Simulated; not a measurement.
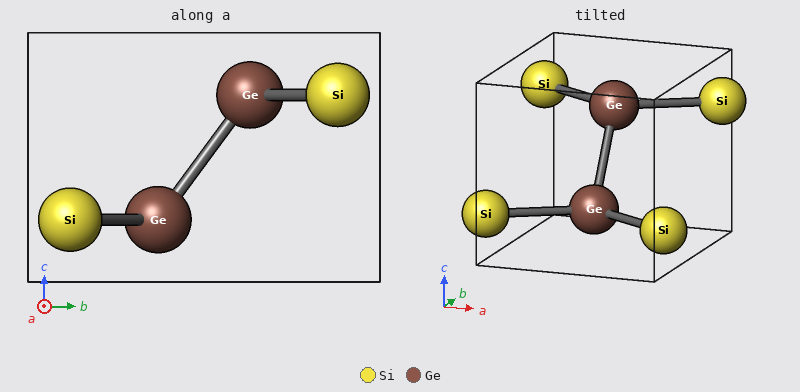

An orthographic ball-and-stick view of the structure, along the a axis and slightly off an axis. The conventional unit cell is drawn as a box.

SiGe, space group P2/c (No. 13), a = 3.93 Å, b = 5.54 Å, c = 3.93 Å, α = 90.00°, β = 91.77°, γ = 90.00°.

Level of theory and settings: DFT, r2SCAN, plane waves, PAW, a 500 eV plane-wave basis, k-points about 0.27 Å⁻¹ apart, no spin polarisation.

Metal or not?

Answer. A semiconductor at this level, with a gap of 0.49 eV, indirect; the smallest direct gap is 0.70 eV.

What is the pressure at this volume?

Answer. The computed pressure is 0.0 GPa, close to zero. The stress isn't hydrostatic: its largest component is 1.5 GPa in size.

Origin of the cell: a structure type filled with these elements by a generator (whether the compound takes this form wasn't checked). The cell was then strained or its atoms displaced on purpose. It went into a calculation with the program.

Time and hardware: the r2SCAN single point behind this (4 atoms in its input) took 4.8 s of wall time on 4 threads (processor not recorded). Launch command: `dft run input.yaml --threads 4 --pin off --max-ram 3686MiB --backend cpu --events-out ev --progress --plain --runs-dir out`. The program was a development build.
